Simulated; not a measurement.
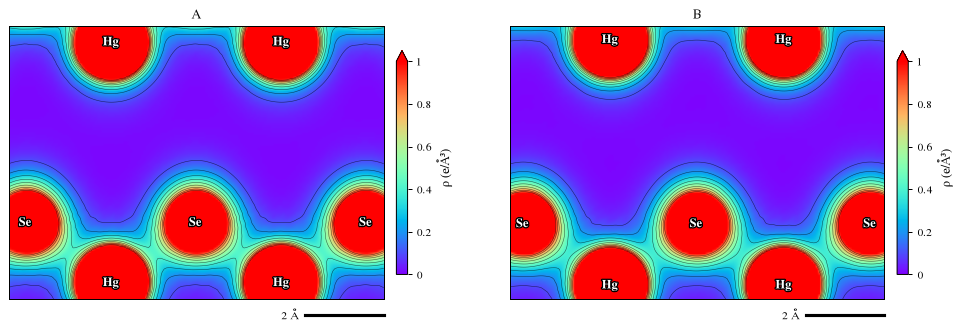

HgSe. The valence pseudo-density of two cells that differ in size, on the (101̄) plane of each (indices in the axes of the calculation cell), at one length scale and on one colour scale: B has 30.5 Å³ an atom and A 28.7.

Space group F-43m; started from the zincblende prototype, which need not be the ambient phase.

Method: DFT, HSE06, plane waves, PAW.

Core electrons are frozen (PAW), and the valence fields are smoothed inside the atomic spheres.

The larger cell:

```yaml
crystal:
  lattice:
    - [0.00000, 3.12359, 3.12359]
    - [3.12359, 0.00000, 3.12359]
    - [3.12359, 3.12359, 0.00000]
  atoms:
    - { symbol: Hg, position: [0.00000, 0.00000, 0.00000] }
    - { symbol: Se, position: [0.25000, 0.25000, 0.25000] }
```

The smaller cell: a = 4.330 Å, b = 4.330 Å, c = 4.330 Å, α = 60.00°, β = 60.00°, γ = 60.00°.

### What changes from the larger cell to the smaller?

From the larger cell to the smaller, the shortest Hg–Se contact goes from 2.71 to 2.65 Å, and the density at its midpoint from 0.38 to 0.42 e/Å³; the pressure goes from −1.5 to 1.5 GPa.

Of two timed runs behind this (HSE06 single point; inputs of 2 atoms), the shorter took 28 s of wall time and the longer 35 s, on one NVIDIA H100 GPU, with 2 threads of AMD EPYC 7R13 (Zen 3). The hosts were shared, and the program was a development build.
